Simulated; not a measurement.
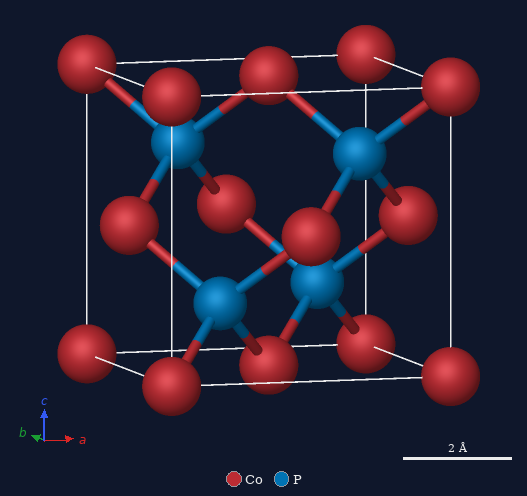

We look at a ball-and-stick model of the crystal slightly off an axis. The lines enclose the conventional unit cell; boundary atoms appear with their images. Cell: a = 5.40 Å, b = 5.40 Å, c = 5.40 Å, α = 90.00°, β = 90.00°, γ = 90.00°.

The picture shows a generated cell, made by putting these elements into a known structure type (the compound may or may not exist in this form); the geometry isn't optimised. A calculation with the program used it as input.

> State composition, symmetry and coordination.

Its composition is CoP. The structure has F-43m (No. 216) symmetry and a face-centred cubic lattice. Its structure type: zinc blende (sphalerite type). One cell contains 4 Co, 4 P, 8 atoms in all. The neighbours of Co are four P in a tetrahedral arrangement at about 2.3 Å. Around each P lie four Co in a tetrahedral arrangement at about 2.3 Å. The bonds build a three-dimensional framework.

Level of theory and settings: DFT, PAW plane waves, r2SCAN, cutoff 500 eV, k-points about 0.27 Å⁻¹ apart, Gaussian smearing of 0.05 eV, collinear spins.

> Which atoms carry magnetic moments in this run, and how do they order?

The state reached is antiferromagnetic. Sizes: Co 1.6 μB; net moment 0.0 μB in the run's cell of 4 atoms.

> What does the calculation say: metal or gapped?

No gap: in this calculation bands cross the Fermi level.

> How charged are the atoms, by the Bader scheme?

Co +0.50 e; P -0.50 e.

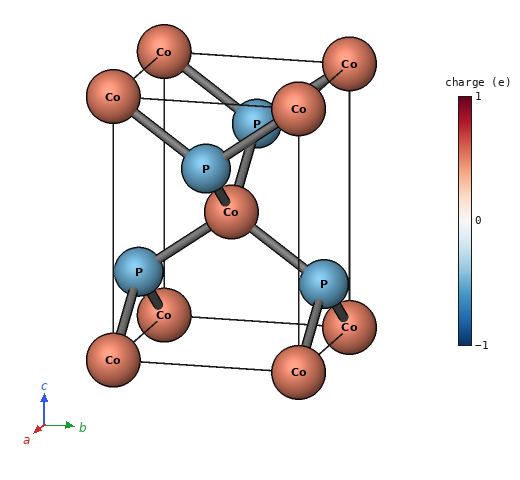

The atoms coloured by those charges. The run's cell of 4 atoms is drawn, so axes and origin can differ from the first picture.

> Are forces and stress small enough to call this relaxed?

No. All forces vanish to within 0.01 eV/Å. The pressure is -15.2 GPa, so the cell would contract.

The run behind this (4 atoms in its input) took 4.5 min of wall time on one thread (processor not recorded). The program was a development build.
